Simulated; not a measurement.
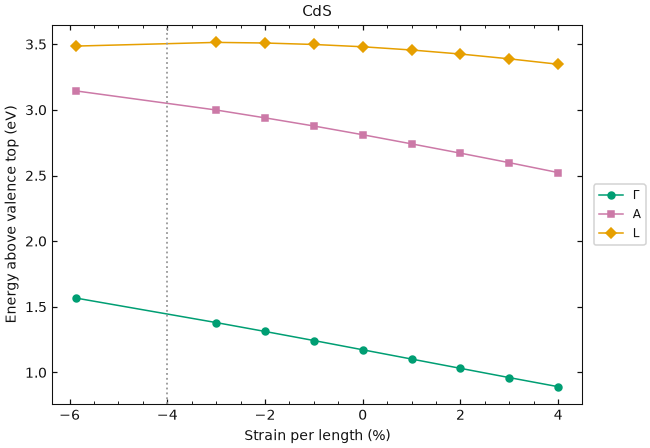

Lowest conduction level at each named k point, counted from the valence-band top at Γ. The names follow the standardised cell of this lattice; in reduced coordinates of the cell that was run, A is (0, 0, 0.5) and L is (0.5, 0, 0.5). One run is left out (dotted line).

System: wurtzite CdS, space group P6_3mc, 4 atoms in the cell, relaxed with r2SCAN; unstrained, a = 4.165 Å, c = 6.766 Å (hexagonal axes). All lengths are scaled by the strain listed, and the atoms are relaxed again with r2SCAN. Points keep the names and reduced coordinates of the unstrained primitive cell. Level of theory: PBE, built-in PAW set, no spin polarisation, no spin-orbit coupling, 12×12×4 k mesh, 420 eV cutoff.

| strain | Γ (eV) | A (eV) | L (eV) |
| --- | --- | --- | --- |
| −5.86 % | 1.57 | 3.14 | 3.49 |
| −3 % | 1.38 | 3.00 | 3.51 |
| −2 % | 1.31 | 2.94 | 3.51 |
| −1 % | 1.24 | 2.88 | 3.50 |
| 0 % | 1.17 | 2.81 | 3.48 |
| +1 % | 1.10 | 2.74 | 3.46 |
| +2 % | 1.03 | 2.67 | 3.43 |
| +3 % | 0.96 | 2.60 | 3.39 |
| +4 % | 0.89 | 2.52 | 3.35 |

Q: What does the missing run, at −4 %, give?

A: Fits through the other points give 1.45 eV at Γ (a straight line), 3.05 eV at A (a parabola) and 3.51 eV at L (a parabola). The run itself gives 1.45, 3.05 and 3.51 eV, within 0.01 eV of the estimates.

LDA, GGA and most meta-GGA functionals understate gaps. M is left out: the lowest level there has a kink along the series, as when two levels cross.

Time and hardware: 10 timed runs behind this (PBE single point; inputs of 4 atoms) took 3.2 to 7.6 s of wall time each (median 5.4 s), on 2 to 4 threads of AMD EPYC 7R13 (Zen 3) or Intel Xeon at 2.5 GHz (Skylake/Cascade Lake), where recorded. Launch command of the longest: `dft run input.yaml --threads 4 --pin off --max-ram 4608MiB --backend cpu --events-out ev --progress --plain --runs-dir out`. Some hosts were shared, so the times are rough. The program was a development build.
